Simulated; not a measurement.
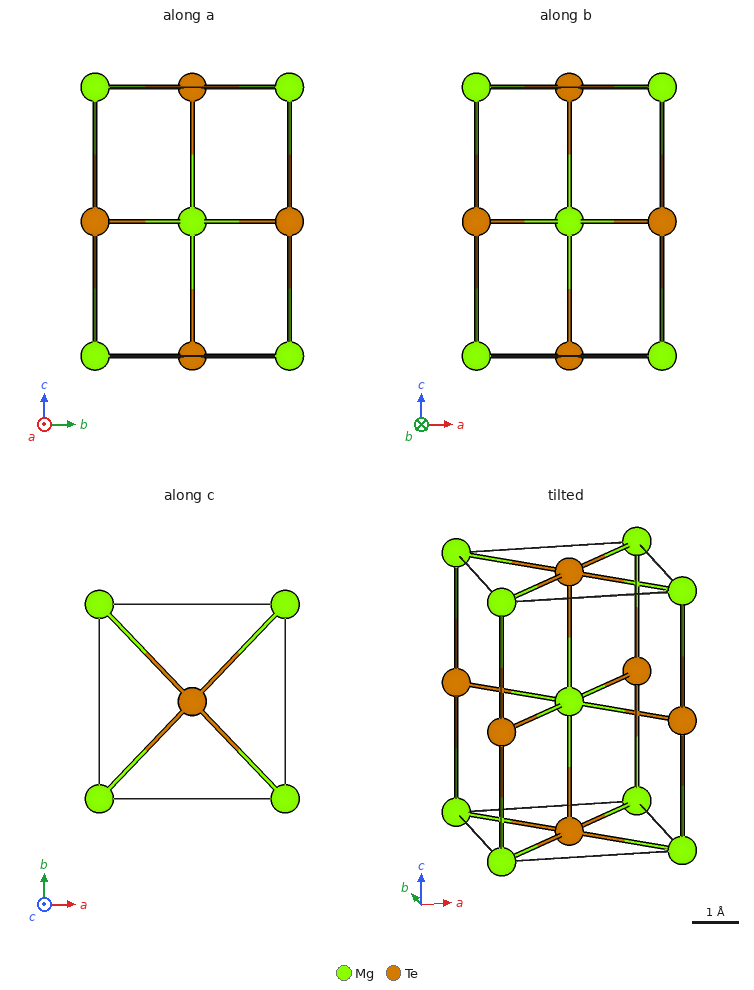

Structure drawing (ball-and-stick), viewed along the a axis, along the b axis, along the c axis and slightly off an axis. Atoms at the boundary of the conventional unit cell (the box) are drawn once for each face, edge or corner they touch.

Lattice parameters: a = 4.113 Å, b = 4.303 Å, c = 5.951 Å, α = 90.00°, β = 90.00°, γ = 90.00°. Put a along x and b in the xy plane.

### Express the structure as a POSCAR file.

```
Mg Te
1.0
     4.113    0.000    0.000
     0.000    4.303    0.000
     0.000    0.000    5.951
Mg Te
2 2
Direct
  0.0000 0.0000 0.0000
  0.5000 0.5000 0.5000
  0.0000 0.0000 0.5000
  0.5000 0.5000 0.0000
```

It goes back to a structure type filled with these elements by a generator (whether the compound takes this form wasn't checked). The cell was then strained or its atoms displaced on purpose. It went into a calculation with the program.

Run time: the HSE06 single point behind this (2 atoms in its input) took 80 s of wall time on 4 threads of Arm Neoverse N1. The host was shared, so the time is rough. The program was a development build.
